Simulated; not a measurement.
Gd4MgCu7Si8 (cell with a defect)

Input

```
crystal:
  lattice:
    - [4.0127241766, -4.0127241766, 0.0]
    - [4.0127241766, 4.0127241766, 0.0]
    - [0.0, 0.0, 9.9665464365]
  atoms:
    - { symbol: Gd, position: [1.0, 0.0, 0.0], spin: 7.65 }
    - { symbol: Gd, position: [0.5, 0.0, 0.5], spin: 7.65 }
    - { symbol: Gd, position: [0.5, 0.5, 0.0], spin: 7.65 }
    - { symbol: Gd, position: [0.0, 0.5, 0.5], spin: 7.65 }
    - { symbol: Mg, position: [0.7559216663, 0.2426893337, 0.2477553779] }
    - { symbol: Cu, position: [0.25, 0.25, 0.75] }
    - { symbol: Cu, position: [0.25, 0.75, 0.25] }
    - { symbol: Cu, position: [0.75, 0.75, 0.75] }
    - { symbol: Cu, position: [0.2718698352, 0.2545718828, 0.2550841907] }
    - { symbol: Cu, position: [0.75, 0.25, 0.75] }
    - { symbol: Cu, position: [0.7701597017, 0.7569242243, 0.2539046866] }
    - { symbol: Cu, position: [0.25, 0.75, 0.75] }
    - { symbol: Si, position: [0.0, 0.5, 0.8812723652] }
    - { symbol: Si, position: [0.5003017795, 0.4951728997, 0.3814161035] }
    - { symbol: Si, position: [0.5, 0.0, 0.8812723652] }
    - { symbol: Si, position: [-0.0070672928, 0.0051233775, 0.384698379] }
    - { symbol: Si, position: [0.0, 0.0, 0.6187276348] }
    - { symbol: Si, position: [0.5007365075, -0.0024710171, 0.1145571409] }
    - { symbol: Si, position: [0.5, 0.5, 0.6187276348] }
    - { symbol: Si, position: [-0.0074219045, 0.5013530009, 0.1198612275] }
basis:
  ecutwfc: 420
  xc_grid: 2
kpoints:
  mp_grid: { grid: [4, 4, 2], shift: [0.5, 0.5, 0.5] }
hamiltonian:
  xc: pbe
scf:
  occupations: { method: gaussian, width: 0.05 }
  lower_state_search: "off"
output:
  forces: true
  stress: false
  eigenvalues: true
  populations: true
  hubbard: { sites: [{ species: Gd, l: f }] }
  write_density: true
  write_potential: true
  elf: true
  volumetric_format: npy
magnetization:
  spin_polarized: true
relax:
  adjacent_minimum: "off"
  f_tol: 0.03
  max_steps: 40
```

Run with:

```sh
dft run input.yaml --threads 8 --pin off --max-ram 14336MiB --backend cpu --events-out ev --progress --plain --runs-dir out
```

The fields are those of the run's last geometry, not of the input's.

Spin-polarised.

Computed with DFT PBE, scalar-relativistic, plane waves, PAW.

In a PAW calculation such maps are meaningful between the atoms, not at the nuclei.

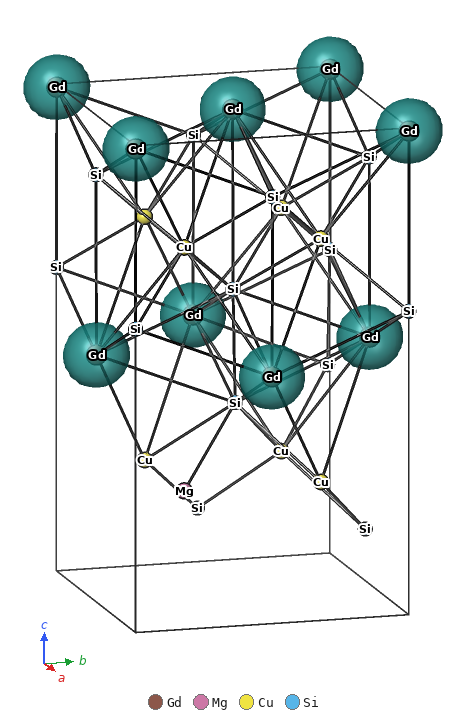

Figure 1. Isosurfaces of the magnetisation density (up minus down) at +1.5 (teal) and −1.5 e/Å³ (pink), seen slightly off an axis. Sticks mark near contacts.

> Which atoms carry the moments, and with what signs?

The largest spin moments sit on Gd: +6.9 μB (×4) in one cell of 20 atoms: parallel moments (a ferromagnetic arrangement) in this solution. The cell of the calculation (20 atoms) carries 27.7 μB of net spin moment. Only one sign reaches the isovalue.

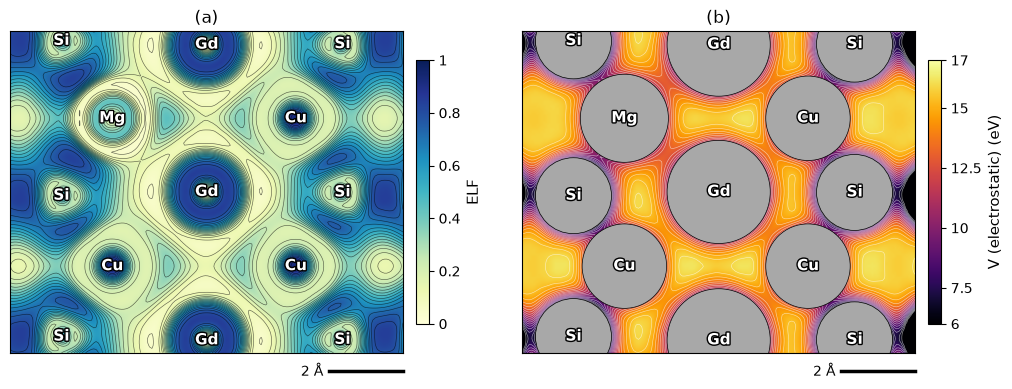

Figure 2. (a) ELF; (b) electrostatic potential (local pseudopotential plus Hartree) felt by an electron on the (11̄0) plane of the calculation cell. Grey discs cover the atomic cores in the potential map.

> Describe what can be read from this map.

- The section cuts through Gd, Mg, Cu and Si sites.
- Cu–Si (2.36 Å): the ELF peaks at about 0.75 in the valence shell of Si, 0.9 Å from its nucleus, and is about 0.50 at the midpoint.
- Mg–Si (2.51 Å): the ELF peaks at about 0.80 in the valence shell of Si, 1.0 Å from its nucleus, and is about 0.70 at the midpoint.
- Gd–Cu (3.14 Å): the ELF is about 0.15 at the midpoint (no shared electron pair shows on this line).
- The features right at Gd and Cu lie inside the PAW spheres, where the map follows smoothed inner orbitals and isn't to be read closely.
- Outside the cores the potential energy rises away from the atoms and is highest about 1.8 Å from the nearest atoms; its zero is arbitrary.

> Does the calculation give a band gap?

It is gapless in this calculation (a metal or semimetal).

The PBE relaxation behind this (20 atoms in its input) took 4.7 min on 8 threads of Intel Xeon Platinum 8259CL (Skylake/Cascade Lake), with a peak memory of 2.9 GiB. The host was shared, and the program was a development build.
